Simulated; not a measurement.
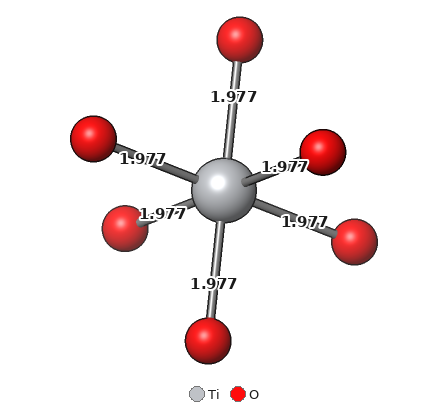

The surroundings of site Ti1 (at 0.000, 0.000, 0.000) in TiO$_{2}$ (P-3m1), with bond lengths in Å.

Source of the atomic positions: the end point of a relaxation with DFT, PBE, PAW with the program's default frozen-core files, scalar-relativistic; the starting structure was generated, so it need not be a known form of this composition.

```xyz
3
Lattice="2.9894 0.0000 0.0000 -1.4947 2.5889 0.0000 0.0000 0.0000 5.4932" Properties=species:S:1:pos:R:3 pbc="T T T"
Ti    0.0000    0.0000    0.0000
O     0.0000    1.7259    0.9649
O     1.4947    0.8630    4.5282
```

Bond valence s = exp((R0 − d)/b), R0 fitted to published crystal structures with b = 0.37 Å; R0 in Å: Ti4+–O 1.801.

Calculate the bond-valence sum of Ti1 from the bonds drawn.

Answer. 6 × 0.621 = 3.73 v.u., against a formal valence of 4: underbonded (bonds long for this ion) by 0.27.

And over the whole structure?

Answer.
```
site              x, y, z  formal valence  bond-valence sum  difference
 Ti1  0.000, 0.000, 0.000              +4              3.78       -0.22
  O1  0.333, 0.667, 0.176              −2              1.89       -0.11
```

These sums include all anions within 5 Å. The global instability index (root mean square of the differences over all atoms) is 0.16 v.u.: moderate strain, common in real structures. Cells relaxed with PBE tend to have slightly long bonds, which would lower such sums; a cell held at other lengths needn't follow.

Time and hardware: the run behind this (3 atoms in its input) took 2.6 min of wall time on one thread of Intel Xeon Platinum 8259CL (Skylake/Cascade Lake), with a peak memory of 0.45 GiB. The command was `dft run input.yaml --threads 1 --pin off --max-ram 3072MiB --backend cpu --events-out ev --progress --plain --runs-dir out`. The host was shared, and the program was a development build.
